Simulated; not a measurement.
## Geometry relaxation of K2CO3 (part 1 of 2)

K2CO3 (6 atoms in the cell), computed with DFT, r2SCAN+rVV10, plane waves, PAW, no spin polarisation.

The structure was built on a prototype by a generator; it need not be a known phase. The geometry comes from this level: PBEsol.

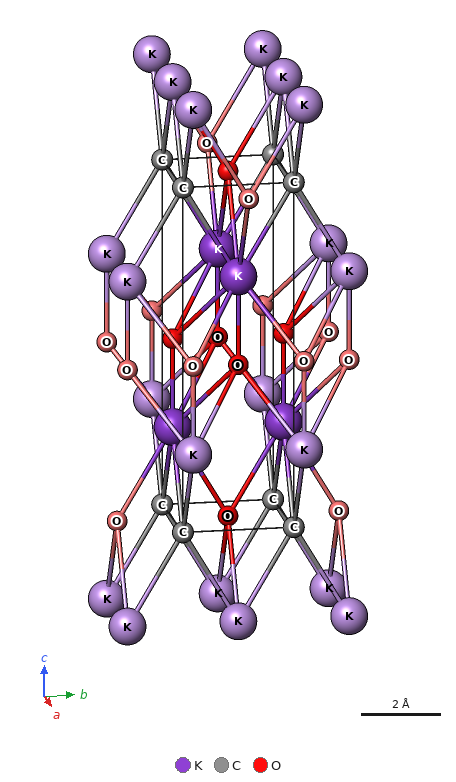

**Figure 1.** The input geometry (ball-and-stick view of the cell of the calculation, seen slightly off an axis; neighbours outside the cell are drawn fainter).

### Input
```yaml
crystal:
  lattice:
    - [2.8906037449, 0.0, 0.0]
    - [0.0, 2.8906037449, 0.0]
    - [0.0, 0.0, 9.1319082605]
  atoms:
    - { symbol: K, position: [0.0, 0.5, 0.7346074208] }
    - { symbol: K, position: [0.5, 0.0, 0.2653925792] }
    - { symbol: C, position: [0.0, 0.0, 0.0] }
    - { symbol: O, position: [0.5, 0.5, 0.0] }
    - { symbol: O, position: [0.0, 0.5, 0.4785409799] }
    - { symbol: O, position: [0.5, 0.0, 0.5214590201] }
kpoints:
  mp_grid: { grid: [8, 8, 4] }
hamiltonian:
  xc: r2scan
  dispersion: rvv10
scf:
  occupations: { method: fermi_dirac, width: 0.03 }
relax:
  f_tol: 0.01
  cell: {}
  max_steps: 120
output:
  write_density: true
  write_potential: true
  elf: true
  volumetric_format: npy
```

Hardware: 2 threads of Intel Xeon @ 2.50GHz (Skylake/Cascade Lake), 189 GiB of memory available, shared host.

Command:
```bash
dft run input.yaml --threads 2 --pin off --max-ram 2211MiB --backend cpu --events-out ev --progress --plain --runs-dir out
```

### Output
```
Engine: dft, x86_64-unknown-linux-gnu
Pseudopotentials: kind: paw
Pseudopotential: K, paw, valence charge 9, recommended cutoff 500 eV (meta_gga), K.paw
Pseudopotential: C, paw, valence charge 4, recommended cutoff 500 eV (meta_gga), C.paw
Pseudopotential: O, paw, valence charge 6, recommended cutoff 500 eV (meta_gga), O.paw
Functional definition: r2SCAN+rVV10
  parameter k0 = 0.174
  parameter k1 = 0.065
  parameter a1 = 4.9479
  exchange = r2scan_x(k0 = k0, k1 = k1, a1 = a1)
  correlation = r2scan_c + rvv10(11.95, 0.0093)
Crystal: 6 atoms, lattice volume = 76.302 Å³
Basis set: ecut = 500 eV, 1977 PW (Γ), exchange–correlation on 96×96×300 points (64 copies of the dense FFT grid, shifted against one another)
Bands: 26, of which v1, the nominal top of the filled ones, is band 20 counted from 1 (19 counted from 0)
Symmetry: 8 space group operations
Space group: P-4m2 (ITA 115), of the structure as read, at distance tolerance 4.2e-5 Å
k-points: 45 of 256 (time reversal used)
Non-local potential: K, projectors of the file, l = 0: 3, l = 1: 2, l = 2: 2
Non-local potential: C, projectors of the file, l = 0: 2, l = 1: 2, l = 2: 1
Non-local potential: O, projectors of the file, l = 0: 2, l = 1: 2, l = 2: 1
PAW form: soft (Blöchl's): semilocal exchange-correlation on the pseudo side does not see the compensation charge
rVV10 density: all electrons in the spheres
PAW frozen core: K, regenerated for the run's functional (the file was generated under x = pbe(κ = 0.804, μ = 0.2195149727645171), c = pbe(β = 0.06672455060314922))
PAW frozen core: C, regenerated for the run's functional (the file was generated under x = pbe(κ = 0.804, μ = 0.2195149727645171), c = pbe(β = 0.06672455060314922))
PAW frozen core: O, regenerated for the run's functional (the file was generated under x = pbe(κ = 0.804, μ = 0.2195149727645171), c = pbe(β = 0.06672455060314922))
PAW one-centre angular grid: K, 302 points (default); XC on 160 Gauss nodes
PAW one-centre angular grid: C, 302 points (default); XC on 239 of its mesh's 2573 points in the sphere
PAW one-centre angular grid: O, 302 points (default); XC on 160 Gauss nodes
Initial density: superposition of atomic densities (neutral atoms: chi_scale 0, normalization atom), corrected by the library's trained network
Initial wavefunctions: pseudopotential atomic-orbital guess
Functional: x = r2scan, c = r2scan + rvv10(b = 11.95, C = 0.0093); τ floored in thin density (d = 2e-4 eV/Å³)
SCF iter   1: F=—  HF=-5027.542643 eV  |F-HF|=—  |Δ(HF+E_count)|=         —  Δρ=1.50e-2  dr2=3.40e-1  dr2_τ=5.67e-2  ethr=1.77e-3  ⟨swp⟩=6.9  Hψ=5898  notcnv=0
preconditioner: auto → LDOS  [metal: Δε(μ)=0.012 eV  Ē_g=13.129 eV  σ=0.030 eV  W_gap=0.10  n_scr=18 (ndim 8)  ℏωp=25.5 eV  f_vac=0.019  D(μ)=3.87/eV (n_scr^D=36)  β→1.0]
SCF iter   2: F=—  HF=-5027.599874 eV  |F-HF|=—  |Δ(HF+E_count)|=   5.72e-2  Δρ=1.34e-2  dr2=2.49e-1  dr2_τ=2.05e-2  ethr=8.51e-4  ⟨swp⟩=2.5  Hψ=2258  notcnv=0  defer=48
SCF iter   3: F=—  HF=-5027.586436 eV  |F-HF|=—  |Δ(HF+E_count)|=   1.34e-2  Δρ=5.69e-3  dr2=6.44e-2  dr2_τ=1.56e-3  ethr=6.23e-4  ⟨swp⟩=2.0  Hψ=1466  notcnv=0  defer=48
SCF iter   4: F=—  HF=-5027.585252 eV  |F-HF|=—  |Δ(HF+E_count)|=   1.18e-3  Δρ=3.81e-3  dr2=2.90e-2  dr2_τ=1.61e-4  ethr=1.61e-4  ⟨swp⟩=1.0  Hψ=1441  notcnv=0  defer=48
SCF iter   5: F=—  HF=-5027.584774 eV  |F-HF|=—  |Δ(HF+E_count)|=   4.77e-4  Δρ=1.03e-3  dr2=2.02e-3  dr2_τ=3.91e-5  ethr=7.25e-5  ⟨swp⟩=1.0  Hψ=1122  notcnv=0  defer=48
SCF iter   6: F=—  HF=-5027.584678 eV  |F-HF|=—  |Δ(HF+E_count)|=   9.69e-5  Δρ=9.22e-4  dr2=1.66e-3  dr2_τ=3.23e-5  ethr=5.06e-6  ⟨swp⟩=1.3  Hψ=1161  notcnv=0  defer=48
SCF iter   7: F=—  HF=-5027.584659 eV  |F-HF|=—  |Δ(HF+E_count)|=   1.85e-5  Δρ=7.00e-4  dr2=1.11e-3  dr2_τ=6.76e-6  ethr=4.16e-6  ⟨swp⟩=1.0  Hψ=1170  notcnv=0  defer=48
SCF iter   8: F=—  HF=-5027.584637 eV  |F-HF|=—  |Δ(HF+E_count)|=   2.20e-5  Δρ=2.80e-4  dr2=1.75e-4  dr2_τ=1.59e-6  ethr=2.78e-6  ⟨swp⟩=1.0  Hψ=1122  notcnv=0  defer=48
SCF iter   9: F=—  HF=-5027.584636 eV  |F-HF|=—  |Δ(HF+E_count)|=   1.29e-6  Δρ=8.92e-5  dr2=2.59e-5  dr2_τ=6.87e-7  ethr=4.38e-7  ⟨swp⟩=1.0  Hψ=1132  notcnv=0  defer=48
SCF iter  10: F=—  HF=-5027.584635 eV  |F-HF|=—  |Δ(HF+E_count)|=   1.07e-6  Δρ=3.07e-5  dr2=2.40e-6  dr2_τ=1.47e-8  ethr=6.46e-8  ⟨swp⟩=1.0  Hψ=1122  notcnv=0  defer=48
SCF iter  11: F=-5027.584635 eV  HF=-5027.584635 eV  |F-HF|=1.44e-9  |Δ(HF+E_count)|=   3.05e-8  Δρ=3.21e-6  dr2=6.44e-9  dr2_τ=1.43e-9  ethr=2.50e-10  ⟨swp⟩=6.4  Hψ=6513  notcnv=0
SCF 1 converged in 11 iterations: F = -5027.584635 eV  dr2 = 6.44e-9
  greatest PAW one-centre occupation: 0.989 electrons in one spin orbital (limit 2), on the K atom at site 1 (counted from 0), in its partial waves of l = 0
relax step   1: F+E_penalty+E_count = -5027.58463463 eV  Δ(F+E_penalty+E_count) = +0.000e0 eV  max|allowed force component| = 1.031e-1 eV/Å  Δτ_max = 0.0000 Å  P = +1.508 GPa  Ω = 76.302 Å³  (11 SCF iters, dr2 threshold 1.00e-7 eV, accepted)
Crystal: 6 atoms, lattice volume = 77.539 Å³
Basis set: ecut = 500 eV, 1985 PW (Γ), exchange–correlation on 96×96×300 points (64 copies of the dense FFT grid, shifted against one another)
rVV10 density: all electrons in the spheres
Initial density: handed on by an earlier stage of this run
Initial wavefunctions: those handed on with the density
iter 1 solved again at ethr=1.04e-3 eV; its pass at ethr=3.10e-3 eV (dr2=4.17e-1 eV) is discarded
SCF iter   1: F=—  HF=-5027.592871 eV  |F-HF|=—  |Δ(HF+E_count)|=         —  Δρ=1.24e-2  dr2=4.17e-1  dr2_τ=5.14e-2  ethr=1.04e-3  ⟨swp⟩=1.0  Hψ=6253  notcnv=0
preconditioner: auto → LDOS  [metal: Δε(μ)=0.008 eV  Ē_g=12.989 eV  σ=0.030 eV  W_gap=0.07  n_scr=18 (ndim 8)  ℏωp=25.3 eV  f_vac=0.018  D(μ)=2.95/eV (n_scr^D=26)  β→1.0]
SCF iter   2: F=—  HF=-5027.997715 eV  |F-HF|=—  |Δ(HF+E_count)|=   4.05e-1  Δρ=6.26e-2  dr2=1.20e1  dr2_τ=2.73e-1  ethr=1.04e-3  ⟨swp⟩=2.2  Hψ=1985  notcnv=0  recentre
SCF iter   3: F=—  HF=-5027.598691 eV  |F-HF|=—  |Δ(HF+E_count)|=   3.99e-1  Δρ=9.90e-3  dr2=2.73e-1  dr2_τ=2.14e-3  ethr=1.04e-3  ⟨swp⟩=2.0  Hψ=1801  notcnv=0  defer=26
SCF iter   4: F=—  HF=-5027.593895 eV  |F-HF|=—  |Δ(HF+E_count)|=   4.80e-3  Δρ=6.18e-3  dr2=1.20e-1  dr2_τ=2.42e-3  ethr=6.81e-4  ⟨swp⟩=1.2  Hψ=1480  notcnv=0  defer=28
SCF iter   5: F=—  HF=-5027.591669 eV  |F-HF|=—  |Δ(HF+E_count)|=   2.23e-3  Δρ=3.42e-3  dr2=3.62e-2  dr2_τ=2.00e-4  ethr=3.01e-4  ⟨swp⟩=1.0  Hψ=1120  notcnv=0  defer=34
SCF iter   6: F=—  HF=-5027.590961 eV  |F-HF|=—  |Δ(HF+E_count)|=   7.08e-4  Δρ=3.12e-4  dr2=1.94e-4  dr2_τ=5.41e-6  ethr=9.06e-5  ⟨swp⟩=1.0  Hψ=1120  notcnv=0  defer=45
SCF iter   7: F=—  HF=-5027.590974 eV  |F-HF|=—  |Δ(HF+E_count)|=   1.35e-5  Δρ=4.79e-4  dr2=6.60e-4  dr2_τ=1.07e-5  ethr=4.85e-7  ⟨swp⟩=1.0  Hψ=1123  notcnv=0  defer=45
SCF iter   8: F=—  HF=-5027.590965 eV  |F-HF|=—  |Δ(HF+E_count)|=   8.70e-6  Δρ=2.20e-4  dr2=1.39e-4  dr2_τ=1.53e-6  ethr=4.85e-7  ⟨swp⟩=1.0  Hψ=1120  notcnv=0  defer=45
SCF iter   9: F=-5027.590963 eV  HF=-5027.590963 eV  |F-HF|=6.62e-8  |Δ(HF+E_count)|=   2.45e-6  Δρ=1.62e-5  dr2=1.50e-7  dr2_τ=1.06e-8  ethr=1.50e-9  ⟨swp⟩=7.0  Hψ=7065  notcnv=0
SCF 2 converged in 9 iterations: F = -5027.590963 eV  dr2 = 1.50e-7
relax step   2: F+E_penalty+E_count = -5027.59096293 eV  Δ(F+E_penalty+E_count) = -6.328e-3 eV  max|allowed force component| = 1.057e-1 eV/Å  Δτ_max = 0.0169 Å  P = +0.119 GPa  Ω = 77.539 Å³  energy of the carried Pulay correction = -5.601e-4 eV  (9 SCF iters, dr2 threshold 6.00e-7 eV, accepted)
Crystal: 6 atoms, lattice volume = 77.591 Å³
rVV10 density: all electrons in the spheres
iter 1 solved again at ethr=5.08e-4 eV; its pass at ethr=3.10e-3 eV (dr2=2.03e-1 eV) is discarded
SCF iter   1: F=—  HF=-5027.598266 eV  |F-HF|=—  |Δ(HF+E_count)|=         —  Δρ=8.51e-3  dr2=2.03e-1  dr2_τ=9.85e-3  ethr=5.08e-4  ⟨swp⟩=1.0  Hψ=5051  notcnv=0
preconditioner: auto → LDOS  [metal: Δε(μ)=0.012 eV  Ē_g=13.025 eV  σ=0.030 eV  W_gap=0.10  n_scr=18 (ndim 8)  ℏωp=25.3 eV  f_vac=0.018  D(μ)=4.42/eV (n_scr^D=48)  β→1.0]
SCF iter   2: F=—  HF=-5027.600339 eV  |F-HF|=—  |Δ(HF+E_count)|=   2.07e-3  Δρ=9.89e-3  dr2=3.02e-1  dr2_τ=1.44e-2  ethr=5.07e-4  ⟨swp⟩=1.4  Hψ=1197  notcnv=0
SCF iter   3: F=—  HF=-5027.592055 eV  |F-HF|=—  |Δ(HF+E_count)|=   8.28e-3  Δρ=5.42e-4  dr2=2.43e-4  dr2_τ=4.22e-5  ethr=5.07e-4  ⟨swp⟩=1.0  Hψ=1378  notcnv=0
SCF iter   4: F=—  HF=-5027.592042 eV  |F-HF|=—  |Δ(HF+E_count)|=   1.35e-5  Δρ=2.83e-4  dr2=5.67e-5  dr2_τ=2.22e-6  ethr=6.08e-7  ⟨swp⟩=1.9  Hψ=1454  notcnv=0  defer=7
SCF iter   5: F=—  HF=-5027.592043 eV  |F-HF|=—  |Δ(HF+E_count)|=   1.63e-6  Δρ=2.88e-4  dr2=1.27e-4  dr2_τ=2.82e-6  ethr=1.42e-7  ⟨swp⟩=2.8  Hψ=1906  notcnv=0  defer=7
SCF iter   6: F=—  HF=-5027.592040 eV  |F-HF|=—  |Δ(HF+E_count)|=   3.48e-6  Δρ=9.99e-5  dr2=6.36e-6  dr2_τ=5.76e-7  ethr=1.42e-7  ⟨swp⟩=1.8  Hψ=1225  notcnv=0  defer=7
SCF iter   7: F=—  HF=-5027.592040 eV  |F-HF|=—  |Δ(HF+E_count)|=   5.13e-7  Δρ=3.49e-5  dr2=1.18e-6  dr2_τ=8.61e-8  ethr=1.59e-8  ⟨swp⟩=2.0  Hψ=1630  notcnv=0  defer=7
SCF iter   8: F=-5027.592040 eV  HF=-5027.592040 eV  |F-HF|=5.92e-9  |Δ(HF+E_count)|=   1.73e-8  Δρ=8.24e-6  dr2=5.47e-8  dr2_τ=3.23e-9  ethr=1.50e-9  ⟨swp⟩=8.0  Hψ=6916  notcnv=0
SCF 3 converged in 8 iterations: F = -5027.592040 eV  dr2 = 5.47e-8
relax step   3: F+E_penalty+E_count = -5027.59204025 eV  Δ(F+E_penalty+E_count) = -1.077e-3 eV  max|allowed force component| = 8.805e-3 eV/Å  Δτ_max = 0.0083 Å  P = +0.050 GPa  Ω = 77.591 Å³  energy of the carried Pulay correction = -5.831e-4 eV  (8 SCF iters, dr2 threshold 6.00e-7 eV, accepted)
Crystal: 6 atoms, lattice volume = 77.668 Å³
Basis set: ecut = 500 eV, 2001 PW (Γ), exchange–correlation on 96×96×300 points (64 copies of the dense FFT grid, shifted against one another)
rVV10 density: all electrons in the spheres
iter 1 solved again at ethr=1.56e-4 eV; its pass at ethr=3.10e-3 eV (dr2=6.24e-2 eV) is discarded
SCF iter   1: F=—  HF=-5027.593250 eV  |F-HF|=—  |Δ(HF+E_count)|=         —  Δρ=4.48e-3  dr2=6.24e-2  dr2_τ=1.54e-3  ethr=1.56e-4  ⟨swp⟩=1.0  Hψ=4965  notcnv=0
preconditioner: auto → LDOS  [metal: Δε(μ)=0.012 eV  Ē_g=13.015 eV  σ=0.030 eV  W_gap=0.10  n_scr=18 (ndim 8)  ℏωp=25.3 eV  f_vac=0.018  D(μ)=5.44/eV (n_scr^D=66)  β→1.0]
SCF iter   2: F=—  HF=-5027.591934 eV  |F-HF|=—  |Δ(HF+E_count)|=   1.32e-3  Δρ=5.42e-4  dr2=6.66e-4  dr2_τ=9.46e-4  ethr=1.56e-4  ⟨swp⟩=1.0  Hψ=1170  notcnv=0
SCF iter   3: F=—  HF=-5027.592038 eV  |F-HF|=—  |Δ(HF+E_count)|=   1.04e-4  Δρ=3.13e-4  dr2=1.63e-4  dr2_τ=4.79e-6  ethr=1.67e-6  ⟨swp⟩=2.0  Hψ=1440  notcnv=0
SCF iter   4: F=—  HF=-5027.592024 eV  |F-HF|=—  |Δ(HF+E_count)|=   1.35e-5  Δρ=1.16e-4  dr2=1.36e-5  dr2_τ=2.32e-7  ethr=4.07e-7  ⟨swp⟩=1.0  Hψ=1170  notcnv=0
SCF iter   5: F=—  HF=-5027.592023 eV  |F-HF|=—  |Δ(HF+E_count)|=   6.09e-7  Δρ=1.00e-4  dr2=1.76e-5  dr2_τ=3.26e-7  ethr=3.39e-8  ⟨swp⟩=1.4  Hψ=1188  notcnv=0
SCF iter   6: F=—  HF=-5027.592022 eV  |F-HF|=—  |Δ(HF+E_count)|=   9.40e-7  Δρ=3.06e-5  dr2=4.43e-7  dr2_τ=8.82e-8  ethr=3.39e-8  ⟨swp⟩=1.4  Hψ=1190  notcnv=0
SCF iter   7: F=—  HF=-5027.592024 eV  |F-HF|=—  |Δ(HF+E_count)|=   1.18e-6  Δρ=7.11e-6  dr2=2.90e-8  dr2_τ=3.69e-9  ethr=1.11e-9  ⟨swp⟩=2.0  Hψ=1923  notcnv=0
SCF iter   8: F=-5027.592024 eV  HF=-5027.592024 eV  |F-HF|=1.10e-9  |Δ(HF+E_count)|=   1.31e-8  Δρ=1.81e-6  dr2=1.19e-9  dr2_τ=1.51e-10  ethr=1.57e-11  ⟨swp⟩=7.0  Hψ=5913  notcnv=0
SCF 4 converged in 8 iterations: F = -5027.592024 eV  dr2 = 1.19e-9
relax step   4: F+E_penalty+E_count = -5027.59202364 eV  Δ(F+E_penalty+E_count) = +1.661e-5 eV  max|allowed force component| = 2.795e-3 eV/Å  Δτ_max = 0.0022 Å  P = -0.020 GPa  Ω = 77.668 Å³  energy of the carried Pulay correction = -6.178e-4 eV  (8 SCF iters, dr2 threshold 6.27e-9 eV, accepted)
Crystal: 6 atoms, lattice volume = 77.647 Å³
rVV10 density: all electrons in the spheres
iter 1 solved again at ethr=1.24e-5 eV; its pass at ethr=3.10e-3 eV (dr2=4.96e-3 eV) is discarded
SCF iter   1: F=—  HF=-5027.592122 eV  |F-HF|=—  |Δ(HF+E_count)|=         —  Δρ=1.26e-3  dr2=4.96e-3  dr2_τ=1.29e-4  ethr=1.24e-5  ⟨swp⟩=1.1  Hψ=4932  notcnv=0
preconditioner: auto → LDOS  [metal: Δε(μ)=0.005 eV  Ē_g=13.006 eV  σ=0.030 eV  W_gap=0.05  n_scr=18 (ndim 8)  ℏωp=25.3 eV  f_vac=0.018  D(μ)=6.00/eV (n_scr^D=74)  β→1.0]
SCF iter   2: F=—  HF=-5027.592033 eV  |F-HF|=—  |Δ(HF+E_count)|=   8.87e-5  Δρ=1.57e-4  dr2=3.64e-5  dr2_τ=5.20e-5  ethr=1.24e-5  ⟨swp⟩=1.0  Hψ=1170  notcnv=0
SCF iter   3: F=—  HF=-5027.592043 eV  |F-HF|=—  |Δ(HF+E_count)|=   9.51e-6  Δρ=8.98e-5  dr2=9.85e-6  dr2_τ=4.34e-7  ethr=9.10e-8  ⟨swp⟩=2.2  Hψ=1648  notcnv=0
SCF iter   4: F=—  HF=-5027.592041 eV  |F-HF|=—  |Δ(HF+E_count)|=   1.60e-6  Δρ=2.23e-5  dr2=6.57e-7  dr2_τ=2.52e-8  ethr=2.46e-8  ⟨swp⟩=2.0  Hψ=1445  notcnv=0
SCF iter   5: F=—  HF=-5027.592041 eV  |F-HF|=—  |Δ(HF+E_count)|=   2.20e-8  Δρ=2.72e-5  dr2=1.54e-6  dr2_τ=2.48e-8  ethr=1.64e-9  ⟨swp⟩=2.5  Hψ=1584  notcnv=0
SCF iter   6: F=—  HF=-5027.592041 eV  |F-HF|=—  |Δ(HF+E_count)|=   1.83e-8  Δρ=7.39e-6  dr2=5.69e-8  dr2_τ=1.91e-9  ethr=1.64e-9  ⟨swp⟩=1.3  Hψ=1184  notcnv=0
SCF iter   7: F=-5027.592041 eV  HF=-5027.592041 eV  |F-HF|=7.76e-9  |Δ(HF+E_count)|=   2.98e-9  Δρ=3.00e-6  dr2=9.18e-9  dr2_τ=8.11e-10  ethr=3.37e-11  ⟨swp⟩=7.0  Hψ=6015  notcnv=0
SCF 5 converged in 7 iterations: F = -5027.592041 eV  dr2 = 9.18e-9
relax step   5: F+E_penalty+E_count = -5027.59204111 eV  Δ(F+E_penalty+E_count) = -1.747e-5 eV  max|allowed force component| = 3.740e-4 eV/Å  Δτ_max = 0.0007 Å  P = -0.000 GPa  Ω = 77.647 Å³  energy of the carried Pulay correction = -6.083e-4 eV  (7 SCF iters, dr2 threshold 1.35e-8 eV, accepted)
rVV10 density: all electrons in the spheres
Initial wavefunctions: pseudopotential atomic-orbital guess (no wavefunctions were taken with the density)
iter 1 solved again at ethr=1.06e-7 eV; its pass at ethr=3.10e-3 eV (dr2=4.22e-5 eV) is discarded
SCF iter   1: F=—  HF=-5027.592669 eV  |F-HF|=—  |Δ(HF+E_count)|=         —  Δρ=5.69e-5  dr2=2.34e-7  dr2_τ=9.61e-7  ethr=1.06e-7  ⟨swp⟩=3.0  Hψ=8675  notcnv=0
preconditioner: auto → LDOS  [metal: Δε(μ)=0.010 eV  Ē_g=13.011 eV  σ=0.030 eV  W_gap=0.08  n_scr=18 (ndim 8)  ℏωp=25.3 eV  f_vac=0.018  D(μ)=6.02/eV (n_scr^D=74)  β→1.0]
SCF iter   2: F=—  HF=-5027.592669 eV  |F-HF|=—  |Δ(HF+E_count)|=   5.24e-7  Δρ=1.10e-5  dr2=2.33e-7  dr2_τ=6.53e-9  ethr=5.84e-10  ⟨swp⟩=2.0  Hψ=2019  notcnv=0
SCF iter   3: F=—  HF=-5027.592669 eV  |F-HF|=—  |Δ(HF+E_count)|=   7.37e-9  Δρ=2.21e-6  dr2=4.30e-9  dr2_τ=2.32e-9  ethr=5.82e-10  ⟨swp⟩=1.0  Hψ=1170  notcnv=0
SCF iter   4: F=—  HF=-5027.592669 eV  |F-HF|=—  |Δ(HF+E_count)|=  1.38e-10  Δρ=1.87e-6  dr2=2.24e-9  dr2_τ=3.47e-10  ethr=1.08e-11  ⟨swp⟩=2.0  Hψ=1926  notcnv=0
SCF iter   5: F=—  HF=-5027.592669 eV  |F-HF|=—  |Δ(HF+E_count)|=  2.17e-10  Δρ=6.94e-7  dr2=6.89e-10  dr2_τ=1.42e-11  ethr=5.60e-12  ⟨swp⟩=2.0  Hψ=1518  notcnv=0
SCF iter   6: F=—  HF=-5027.592669 eV  |F-HF|=—  |Δ(HF+E_count)|=  7.28e-12  Δρ=5.24e-7  dr2=3.24e-10  dr2_τ=7.48e-12  ethr=1.72e-12  ⟨swp⟩=1.0  Hψ=1170  notcnv=0
SCF iter   7: F=-5027.592669 eV  HF=-5027.592669 eV  |F-HF|=2.36e-11  |Δ(HF+E_count)|=  1.09e-11  Δρ=1.67e-7  dr2=3.06e-11  dr2_τ=1.04e-12  ethr=1.00e-12  ⟨swp⟩=4.1  Hψ=5049  notcnv=0
SCF 6 converged in 7 iterations: F = -5027.592669 eV  dr2 = 3.06e-11
relax step   6: F+E_penalty+E_count = -5027.59266933 eV  Δ(F+E_penalty+E_count) = -6.282e-4 eV  max|allowed force component| = 5.325e-4 eV/Å  Δτ_max = 0.0000 Å  P = -0.005 GPa  Ω = 77.647 Å³  stress off target by 1.92e-2 GPa  SCF on the basis re-selected at this cell (its energy is not comparable with the rows above)  (7 SCF iters)
```

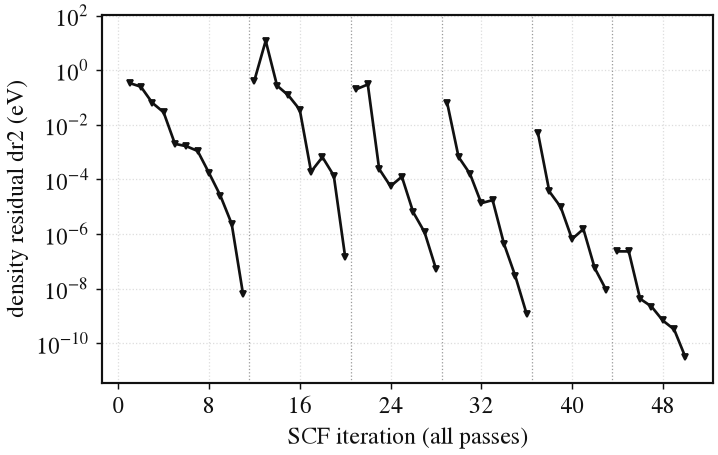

**Figure 2.** Convergence of the self-consistent field: density residual dr2 against the SCF iteration. The dotted lines part the SCF passes of the relaxation: geometry steps, rejected trials and re-solves on a re-selected basis. The 6 passes take 7 to 11 iterations each, 50 in all.

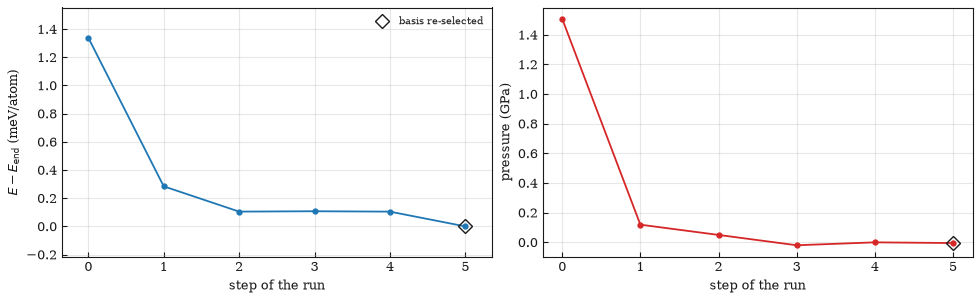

**Figure 3.** Progress of the relaxation, step by step (the first geometry is step 0 here and step 1 in the log).

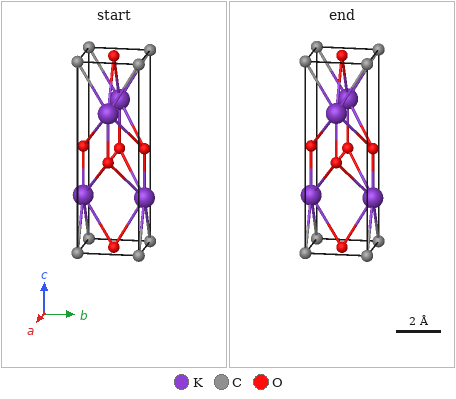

**Figure 4.** Before (left) and after (right) the relaxation, at one scale (ball-and-stick view of the cell of the calculation, seen slightly off an axis). The energy falls by 1.2 meV per atom in 4 geometry steps. The largest force component goes from 0.1 to 0.00053 eV/Å. The pressure goes from 1.51 to −0.01 GPa. The largest moves relative to the cell, 0.011 Å, are those of K1 and K2. Largest moves by element: K 0.011 Å, O 0.003 Å. C stays in place. The volume changes by +1.8 %, with a = b 2.891 → 2.912 Å (+0.8 %), c 9.132 → 9.154 Å (+0.2 %). Distances before and after: K1–O6 2.822 → 2.847 Å, K1–O5 2.338 → 2.353 Å. The space group stays P-4m2 (No. 115). A last SCF at the same geometry on a re-selected plane-wave basis shifts the energy by −0.1 meV per atom. (Atoms are counted from 1 in the order of the input.)

Run time: the r2SCAN+rVV10 relaxation behind this (6 atoms in its input) took 2.6 min on 2 threads of Intel Xeon at 2.5 GHz (Skylake/Cascade Lake). The machine was shared, so the time is rough. The program was a development build.
